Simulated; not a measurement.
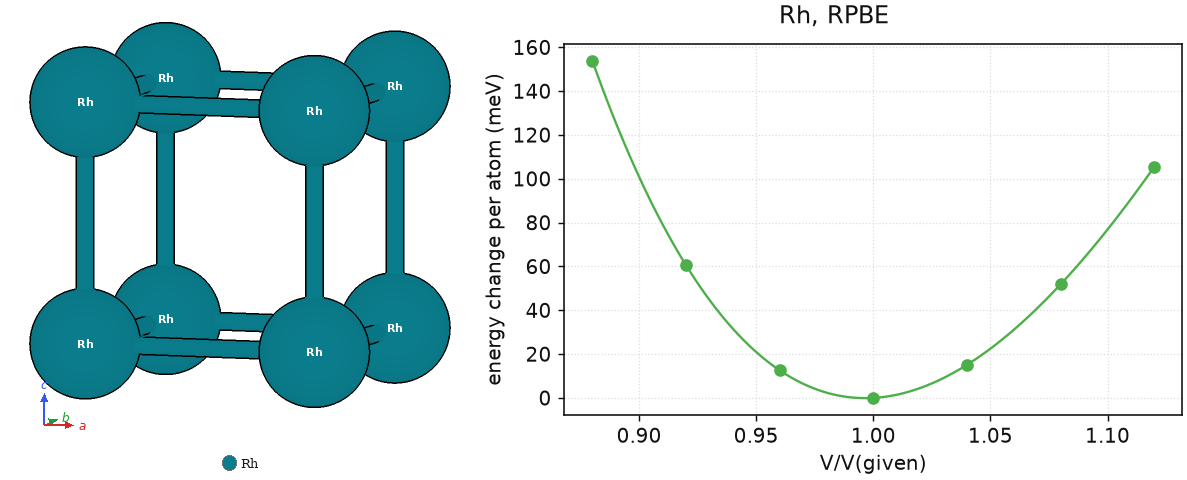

The figure shows the energy change per atom against V/V(given) for Rh, space group Pm-3m (No. 221). The conventional cell is drawn beside the plot.

The given structure:
```
CELL_PARAMETERS angstrom
2.55606 0.00000 0.00000
0.00000 2.55606 0.00000
0.00000 0.00000 2.55606
ATOMIC_POSITIONS crystal
Rh 0.00000 0.00000 0.00000
```

Calculation: plane-wave DFT, scalar-relativistic PAW made under PBE with cores redone for the functional, no dispersion; the given relaxed cell is scaled uniformly, energy at zero smearing counts from the unscaled cell, pressure at the given Fermi-Dirac smearing is positive in compression. Level: RPBE, no spin polarisation.

- wave cutoff: 420 eV
- smearing width: 0.1 eV
- k mesh: 14×14×14

V(given) is 16.70 Å³/atom.

This calculation gives: equilibrium volume 16.64 Å³/atom and bulk modulus 168 GPa.

Now the level changes from RPBE to LDA, each curve being scaled from that level's own relaxed cell. Predict the effect.

The equilibrium volume falls from 16.64 to 15.23 Å³/atom (−8.5 %) and the bulk modulus rises from 168 to 231 GPa (+38 %). As usual, the local density approximation binds more tightly than this gradient-corrected functional.

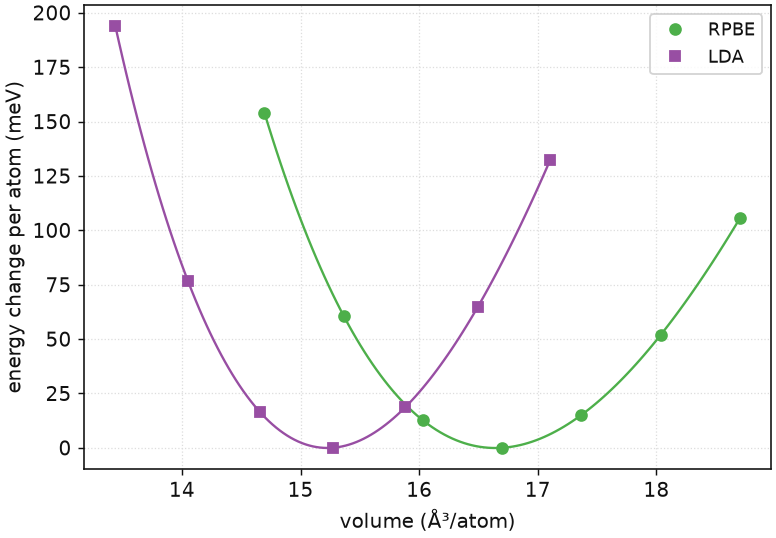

The two results together.

V0 and the bulk modulus come from third-order Birch–Murnaghan fits.

Timing: 14 timed runs behind this took 0.87 to 1.6 s of wall time each (median 1.1 s), on 2 threads of Arm Neoverse V1 or Intel Xeon Platinum 8375C (Ice Lake). The hosts were shared with other jobs. The program was a development build.
